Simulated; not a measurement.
## Geometry relaxation, with input and output: ClF5 (part 3 of 3)

The same run, continued: ClF5 (6 atoms in the cell); DFT PBE, scalar-relativistic, plane waves, PAW; cutoff 420 eV, 12×12×10 k-mesh, Gaussian smearing of 0.1 eV, collinear spins. The structure was built on a prototype by a generator; it need not be a known phase. The run did not end well. It belongs to a series of runs on one base structure; here: CaCu5 type (P6/mmm, No. 191).

Geometry of the input (Å; fractional positions):
```
4.9759  0.0000  0.0000
-2.4879  4.3092  0.0000
0.0000  0.0000  3.9964
Cl 0.0000  0.0000  0.0000
F  0.3333  0.6667  0.0000
F  0.6667  0.3333  0.0000
F  0.5000  0.0000  0.5000
F  0.5000  0.5000  0.5000
F  0.0000  0.5000  0.5000
```

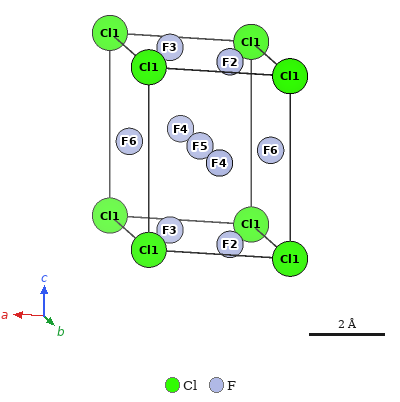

The geometry at step 14 of the log (ball-and-stick view of the cell of the calculation, seen at an oblique angle; atoms are numbered from 1 in the order of the input).

```
Step cancelled. What follows is not a result of the run: it is the report of the last solve that finished, which converged after 10 SCF iterations.
Magnetization: 0.0000 μB (21.0000 up, 21.0000 down)
Absolute magnetization: 0.0000 μB (∫|ρ↑−ρ↓|, with the PAW one-centre terms)
Spin contamination: 0.0000 ħ² per cell (⟨S²⟩ above its minimum at these occupations)
Per-site moments (μB) at R_I (Å): [(-9.297340680802556e-8, 0.936664010399871), (-3.5895991532118015e-8, 0.936664010399871), (-3.589599147085736e-8, 0.936664010399871), (1.9841512561962603e-6, 0.8111748278169), (1.984151256178709e-6, 0.8111748278169), (1.9841512561504845e-6, 0.8111748278169)]
Free energy (F): -5105.252568 eV
Harris-Foulkes:  -5105.252568 eV  (|F-HF|=1.83e-10)
Internal energy: -5105.233400 eV  (E = F + TS)
E sigma→0 (E₀):  -5105.242984 eV
Entropy (-TS):   -0.019169 eV (-3.195 meV/atom)
Fermi energy:    0.138570 eV
--- Per-component energies (eV) ---
  E_band       = -314.606781
  E_kinetic    = 1164.213786
  E_local      = -3294.552401  (includes V_loc(G=0)·N_el)
  E_nonlocal   = 396.208464
  E_hartree    = 1177.323736
  E_xc         = -495.533375
  E_vxc        = -619.409752  (∫ρ·V_xc dr)
  E_paw        = -1652.434020  (= ΣΔE_a)
  E_vpaw       = -315.724859  (= ΣTr[D̂ρ^β])
  E_aug_tail   = 0.010260  (compensation charges beyond the density's cutoff)
  E_ewald      = -2400.469851
  E_smearing   = -0.019169  (= −TS)
  E_closure    = -0.000000  (closes the sum)
  Σ components = -5105.252568   (vs F -5105.252568, Δ=0.00e0)
--- Forces (eV/Å), atoms counted from 1 ---
  atom   1  Cl    -0.00000000     0.00000000     0.00000000
  atom   2  F     -0.00000000    -0.00000000     0.00000000
  atom   3  F      0.00000000     0.00000000     0.00000000
  atom   4  F      0.00000000     0.00000000     0.00000000
  atom   5  F      0.00000000     0.00000000     0.00000000
  atom   6  F      0.00000000     0.00000000     0.00000000
  max |Σ_I F_I| component: 9.25e-18 eV/Å
--- Stress (GPa, compression-positive) ---
        0.041661       0.000000       0.000000
        0.000000       0.041661       0.000000
        0.000000       0.000000       2.278572
  P = ⅓ Tr σ = 0.7873 GPa (7.873 kbar)
--- Band table (eV; the first three rows and the last of 228) ---
  k-point 0 ↑: bands = ["-23.0131", "-22.1570", "-20.3655", "-19.8407", "-19.8407", "-13.7060", "-6.6534", "-4.2769", "-4.2769", "-4.2489", "-3.9734", "-3.9734", "-3.9422", "-3.9422", "-2.5543", "-1.2698", "-0.9406", "-0.9406", "-0.2942", "0.6953", "1.2494", "1.2494", "1.5621", "1.5621", "9.3687", "14.0858", "14.0858", "14.5007", "14.9509", "16.6220", "16.6220"]
  k-point 1 ↑: bands = ["-23.0124", "-22.1579", "-20.3655", "-19.8407", "-19.8407", "-13.7062", "-6.6538", "-4.2733", "-4.2733", "-4.2135", "-3.9740", "-3.9740", "-3.9461", "-3.9461", "-2.6022", "-1.2688", "-0.9392", "-0.9392", "-0.2958", "0.6955", "1.2494", "1.2494", "1.5618", "1.5618", "9.4680", "14.1024", "14.1024", "14.2667", "15.0405", "16.6310", "16.6310"]
  k-point 2 ↑: bands = ["-23.0105", "-22.1603", "-20.3655", "-19.8407", "-19.8407", "-13.7066", "-6.6549", "-4.2631", "-4.2631", "-4.1098", "-3.9761", "-3.9761", "-3.9574", "-3.9574", "-2.7371", "-1.2656", "-0.9355", "-0.9355", "-0.3000", "0.6952", "1.2497", "1.2497", "1.5609", "1.5609", "9.7576", "13.7236", "14.1466", "14.1466", "15.2152", "16.6555", "16.6555"]
  k-point 113 ↓: bands = ["-21.6383", "-21.6383", "-21.2007", "-21.2007", "-19.9368", "-14.7277", "-4.5223", "-4.5223", "-3.6781", "-3.6781", "-3.3829", "-3.2863", "-2.1775", "-2.1775", "-1.9726", "-1.9726", "-1.4547", "-1.0034", "-0.9305", "-0.8077", "-0.8077", "0.1644", "0.9719", "0.9719", "12.4042", "12.4042", "12.8009", "14.2726", "14.2726", "14.4596", "16.8230"]
End of that report.
Error: SIGTERM received: cancelled by the caller after 4 completed SCF iterations
```

### Trajectory as extended XYZ (Å, eV, eV/Å), 14 of the 25 frames kept, from step=1 to step=25
```
6
Lattice="4.9759 0.0000 0.0000 -2.4879 4.3092 0.0000 0.0000 0.0000 3.9964" Properties=species:S:1:pos:R:3:forces:R:3 step=1 energy=-5103.44214 pressure_GPa=-2.58
Cl    0.0000    0.0000    0.0000    0.0000   0.0000   0.0000
F     0.0000    2.8728    0.0000    0.0000   0.0000   0.0000
F     2.4879    1.4364    0.0000    0.0000   0.0000   0.0000
F     2.4879    0.0000    1.9982    0.0000   0.0000   0.0000
F     1.2440    2.1546    1.9982    0.0000   0.0000   0.0000
F    -1.2440    2.1546    1.9982    0.0000   0.0000   0.0000
6
Lattice="4.7183 0.0000 0.0000 -2.3592 4.0862 0.0000 0.0000 0.0000 4.0343" Properties=species:S:1:pos:R:3:forces:R:3 step=3 energy=-5103.57625 pressure_GPa=0.77
Cl    0.0000    0.0000    0.0000    0.0000   0.0000   0.0000
F     0.0000    2.7241    0.0000    0.0000   0.0000   0.0000
F     2.3592    1.3621    0.0000    0.0000   0.0000   0.0000
F     2.3592    0.0000    2.0172    0.0000   0.0000   0.0000
F     1.1796    2.0431    2.0172    0.0000   0.0000   0.0000
F    -1.1796    2.0431    2.0172    0.0000   0.0000   0.0000
6
Lattice="4.5603 0.0000 0.0000 -2.2802 3.9494 0.0000 0.0000 0.0000 4.3612" Properties=species:S:1:pos:R:3:forces:R:3 step=5 energy=-5103.63290 pressure_GPa=-0.21
Cl    0.0000    0.0000    0.0000    0.0000   0.0000   0.0000
F     0.0000    2.6329    0.0000    0.0000   0.0000   0.0000
F     2.2802    1.3165    0.0000    0.0000   0.0000   0.0000
F     2.2802    0.0000    2.1806    0.0000   0.0000   0.0000
F     1.1401    1.9747    2.1806    0.0000   0.0000   0.0000
F    -1.1401    1.9747    2.1806    0.0000   0.0000   0.0000
6
Lattice="4.5525 0.0000 0.0000 -2.2762 3.9426 0.0000 0.0000 0.0000 4.3591" Properties=species:S:1:pos:R:3:forces:R:3 step=7 energy=-5103.66628 pressure_GPa=0.37
Cl    0.0000    0.0000    0.0000    0.0000   0.0000   0.0000
F     0.0000    2.6284    0.0000    0.0000   0.0000   0.0000
F     2.2762    1.3142    0.0000    0.0000   0.0000   0.0000
F     2.2762    0.0000    2.1795    0.0000   0.0000   0.0000
F     1.1381    1.9713    2.1795    0.0000   0.0000   0.0000
F    -1.1381    1.9713    2.1795    0.0000   0.0000   0.0000
6
Lattice="4.4683 0.0000 0.0000 -2.2341 3.8697 0.0000 0.0000 0.0000 4.5520" Properties=species:S:1:pos:R:3:forces:R:3 step=8 energy=-5103.71380 pressure_GPa=0.43
Cl    0.0000    0.0000    0.0000    0.0000   0.0000   0.0000
F     0.0000    2.5798    0.0000    0.0000   0.0000   0.0000
F     2.2341    1.2899    0.0000    0.0000   0.0000   0.0000
F     2.2341    0.0000    2.2760    0.0000   0.0000   0.0000
F     1.1171    1.9348    2.2760    0.0000   0.0000   0.0000
F    -1.1171    1.9348    2.2760    0.0000   0.0000   0.0000
6
Lattice="4.1630 0.0000 0.0000 -2.0815 3.6053 0.0000 0.0000 0.0000 4.9126" Properties=species:S:1:pos:R:3:forces:R:3 step=10 energy=-5104.26021 pressure_GPa=-1.48
Cl    0.0000    0.0000    0.0000    0.0000   0.0000   0.0000
F     0.0000    2.4035    0.0000    0.0000   0.0000   0.0000
F     2.0815    1.2018    0.0000    0.0000   0.0000   0.0000
F     2.0815    0.0000    2.4563    0.0000   0.0000   0.0000
F     1.0408    1.8026    2.4563    0.0000   0.0000   0.0000
F    -1.0408    1.8026    2.4563    0.0000   0.0000   0.0000
6
Lattice="3.7552 0.0000 0.0000 -1.8776 3.2521 0.0000 0.0000 0.0000 5.1232" Properties=species:S:1:pos:R:3:forces:R:3 step=12 energy=-5104.33669 pressure_GPa=13.29 accepted=F
Cl    0.0000    0.0000    0.0000    0.0000   0.0000   0.0000
F     0.0000    2.1681    0.0000    0.0000   0.0000   0.0000
F     1.8776    1.0840    0.0000    0.0000   0.0000   0.0000
F     1.8776    0.0000    2.5616    0.0000   0.0000   0.0000
F     0.9388    1.6260    2.5616    0.0000   0.0000   0.0000
F    -0.9388    1.6260    2.5616    0.0000   0.0000   0.0000
6
Lattice="3.9251 0.0000 0.0000 -1.9626 3.3992 0.0000 0.0000 0.0000 5.0634" Properties=species:S:1:pos:R:3:forces:R:3 step=14 energy=-5104.67763 pressure_GPa=0.98
Cl    0.0000    0.0000    0.0000    0.0000   0.0000   0.0000
F     0.0000    2.2662    0.0000    0.0000   0.0000   0.0000
F     1.9626    1.1331    0.0000    0.0000   0.0000   0.0000
F     1.9626    0.0000    2.5317    0.0000   0.0000   0.0000
F     0.9813    1.6996    2.5317    0.0000   0.0000   0.0000
F    -0.9813    1.6996    2.5317    0.0000   0.0000   0.0000
6
Lattice="3.9458 0.0000 0.0000 -1.9729 3.4171 0.0000 0.0000 0.0000 5.0525" Properties=species:S:1:pos:R:3:forces:R:3 step=16 energy=-5104.89135 pressure_GPa=3.25
Cl    0.0000    0.0000    0.0000    0.0000   0.0000   0.0000
F     0.0000    2.2781    0.0000    0.0000   0.0000   0.0000
F     1.9729    1.1390    0.0000    0.0000   0.0000   0.0000
F     1.9729    0.0000    2.5263    0.0000   0.0000   0.0000
F     0.9864    1.7086    2.5263    0.0000   0.0000   0.0000
F    -0.9864    1.7086    2.5263    0.0000   0.0000   0.0000
6
Lattice="3.9281 0.0000 0.0000 -1.9640 3.4018 0.0000 0.0000 0.0000 5.4464" Properties=species:S:1:pos:R:3:forces:R:3 step=18 energy=-5105.04804 pressure_GPa=0.33
Cl    0.0000    0.0000    0.0000    0.0000   0.0000   0.0000
F     0.0000    2.2679    0.0000    0.0000   0.0000   0.0000
F     1.9640    1.1339    0.0000    0.0000   0.0000   0.0000
F     1.9640    0.0000    2.7232    0.0000   0.0000   0.0000
F     0.9820    1.7009    2.7232    0.0000   0.0000   0.0000
F    -0.9820    1.7009    2.7232    0.0000   0.0000   0.0000
6
Lattice="3.9241 0.0000 0.0000 -1.9621 3.3984 0.0000 0.0000 0.0000 5.4995" Properties=species:S:1:pos:R:3:forces:R:3 step=19 energy=-5105.04636 pressure_GPa=-0.04
Cl    0.0000    0.0000    0.0000    0.0000   0.0000   0.0000
F     0.0000    2.2656    0.0000    0.0000   0.0000   0.0000
F     1.9621    1.1328    0.0000    0.0000   0.0000   0.0000
F     1.9621    0.0000    2.7498    0.0000   0.0000   0.0000
F     0.9810    1.6992    2.7498    0.0000   0.0000   0.0000
F    -0.9810    1.6992    2.7498    0.0000   0.0000   0.0000
6
Lattice="3.9244 0.0000 0.0000 -1.9622 3.3986 0.0000 0.0000 0.0000 5.4955" Properties=species:S:1:pos:R:3:forces:R:3 step=21 energy=-5105.15162 pressure_GPa=2.14
Cl    0.0000    0.0000    0.0000    0.0000   0.0000   0.0000
F     0.0000    2.2657    0.0000    0.0000   0.0000   0.0000
F     1.9622    1.1329    0.0000    0.0000   0.0000   0.0000
F     1.9622    0.0000    2.7477    0.0000   0.0000   0.0000
F     0.9811    1.6993    2.7477    0.0000   0.0000   0.0000
F    -0.9811    1.6993    2.7477    0.0000   0.0000   0.0000
6
Lattice="3.9326 0.0000 0.0000 -1.9663 3.4057 0.0000 0.0000 0.0000 5.8608" Properties=species:S:1:pos:R:3:forces:R:3 step=23 energy=-5105.17964 pressure_GPa=-0.01
Cl    0.0000    0.0000    0.0000    0.0000   0.0000   0.0000
F     0.0000    2.2705    0.0000    0.0000   0.0000   0.0000
F     1.9663    1.1352    0.0000    0.0000   0.0000   0.0000
F     1.9663    0.0000    2.9304    0.0000   0.0000   0.0000
F     0.9832    1.7029    2.9304    0.0000   0.0000   0.0000
F    -0.9832    1.7029    2.9304    0.0000   0.0000   0.0000
6
Lattice="3.9330 0.0000 0.0000 -1.9665 3.4061 0.0000 0.0000 0.0000 5.8558" Properties=species:S:1:pos:R:3:forces:R:3 step=25 energy=-5105.25257 pressure_GPa=0.79
Cl    0.0000    0.0000    0.0000    0.0000   0.0000   0.0000
F     0.0000    2.2707    0.0000    0.0000   0.0000   0.0000
F     1.9665    1.1354    0.0000    0.0000   0.0000   0.0000
F     1.9665    0.0000    2.9279    0.0000   0.0000   0.0000
F     0.9832    1.7030    2.9279    0.0000   0.0000   0.0000
F    -0.9832    1.7030    2.9279    0.0000   0.0000   0.0000
```

### Outcome

| quantity | value |
| --- | --- |
| outcome | stopped at the time limit |
| space group (tolerance 0.01 Å) | P6/mmm (191) |
| final cell | a = 3.933 Å, b = 3.933 Å, c = 5.856 Å, α = 90.00°, β = 90.00°, γ = 120.00° |
| hardware | 1 thread of Intel Xeon @ 2.70GHz, 189 GiB of memory available, shared host |
| wall time | 22 min |
| peak memory | 1.3 GiB |

### Diagnosis

The run was cut off by its time limit, so the output is incomplete. Notes on the run: some starting moments were not kept.
